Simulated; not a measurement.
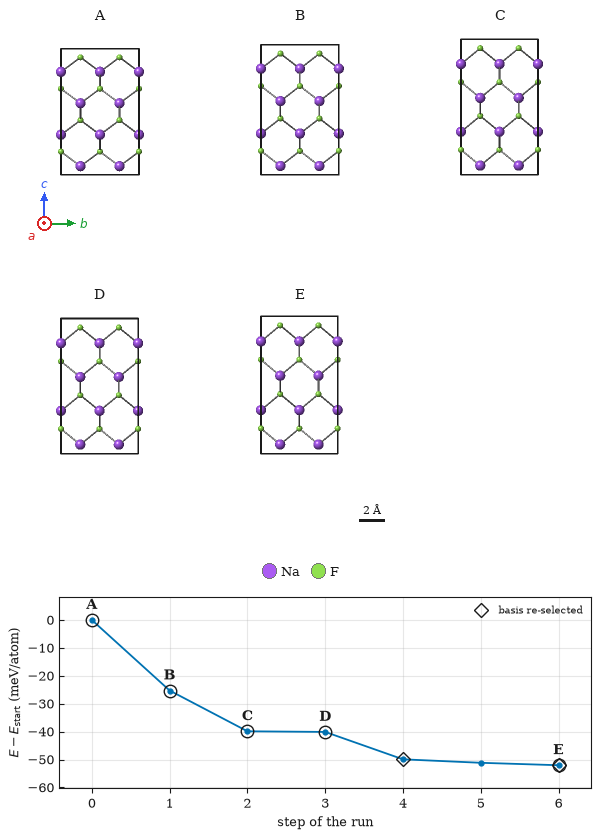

Frames of a relaxation of a crystal of NaF (a generated structure, set up in Fdd2) (coarse preliminary run), marked on the history of the run. Style: ball-and-stick. Shown: the conventional cell (4 times the calculation's cell), along the a axis. Lengths and directions refer to the drawn axes.

Method: DFT PBE, scalar-relativistic, plane waves, PAW.

Input file:
```yaml
crystal:
  lattice:
    - [0.0, 3.24296804, 5.2300677]
    - [1.56520326, 0.0, 5.2300677]
    - [1.56520326, 3.24296804, 0.0]
  atoms:
    - { symbol: Na, position: [0.18266946, 0.18266946, 0.81733054] }
    - { symbol: Na, position: [0.43266946, 0.43266946, 0.06733054] }
    - { symbol: F, position: [0.81733054, 0.81733054, 0.18266946] }
    - { symbol: F, position: [0.06733054, 0.06733054, 0.43266946] }
basis:
  ecutwfc: 420
kpoints:
  mp_grid: { grid: [6, 6, 6] }
hamiltonian:
  xc: pbe
scf:
  occupations: { method: gaussian, width: 0.1 }
  lower_state_search: "off"
output:
  forces: true
  stress: true
  eigenvalues: true
relax:
  adjacent_minimum: "off"
  f_tol: 0.04
  max_steps: 70
  cell: { stress_tol: 0.4 }
```

Run as
```bash
dft run input.yaml --threads 1 --pin off --max-ram 2560MiB --backend cpu --events-out ev --progress --plain --runs-dir out
```

> What happens along the run?

The largest moves relative to the cell, 0.006 Å, are those of Na1, Na2, F3 and F4. F4 goes along +c. Largest moves by element: F 0.006 Å, Na 0.006 Å. Cell: a 3.130 → 3.289 Å (+5.1 %), b 6.486 → 6.375 Å (−1.7 %), c 10.460 → 11.429 Å (+9.3 %). Volume +12.8 %. Near-neighbour distances that change, for instance: Na1–Na2 3.175 → 3.373 Å, Na1–Na1 3.130 → 3.289 Å, Na1–F3 2.106 → 2.244 Å, Na1–F4 2.167 → 2.233 Å. Bond angles that change, for instance: F3–Na2–F3 112.3° → 106.9°, Na2–F3–Na2 112.3° → 106.9°, F3–Na2–F4 129.9° → 132.5°. The space group stays Fdd2 (No. 43). The energy falls by 52.0 meV per atom in 4 accepted moves (6 points after the start). The largest force component goes from 0.36 to 0.002 eV/Å. The pressure goes from 7.42 to 0.23 GPa. The SCF was repeated twice at an unchanged geometry on a basis and grid sized afresh for the cell, which shifted the energy by 9.8 meV per atom at most. Energy changes below include the shifts from bases selected anew. From step 0 to 1: volume +4.2 %, energy −25.3 meV per atom. From step 1 to 2: volume +5.7 %, energy −14.6 meV per atom. From step 2 to 3: volume +0.5 %, energy −0.2 meV per atom. From step 3 to 6: volume +1.9 %, energy −11.9 meV per atom.

| step | E − E(0), meV/atom | largest force component, eV/Å | pressure, GPa | volume, Å³/atom | note |
| --- | --- | --- | --- | --- | --- |
| 0 | 0.00 | 0.3607 | 7.42 | 13.274 |  |
| 1 | -25.27 | 0.2423 | 4.30 | 13.828 |  |
| 2 | -39.88 | 0.0721 | 0.28 | 14.622 |  |
| 3 | -40.11 | 0.0322 | 0.04 | 14.691 |  |
| 4 | -49.92 | 0.0321 | 1.17 | 14.691 | same geometry, new basis |
| 5 | -51.16 | 0.0021 | 0.20 | 14.977 |  |
| 6 | -52.04 | 0.0020 | 0.23 | 14.977 | same geometry, new basis |

Timing: the PBE cell relaxation behind this (4 atoms in its input) took 22 s of wall time on one thread of Intel Xeon Platinum 8488C (Sapphire Rapids), with a peak memory of 0.44 GiB. The host was shared with other jobs. The program was a development build.
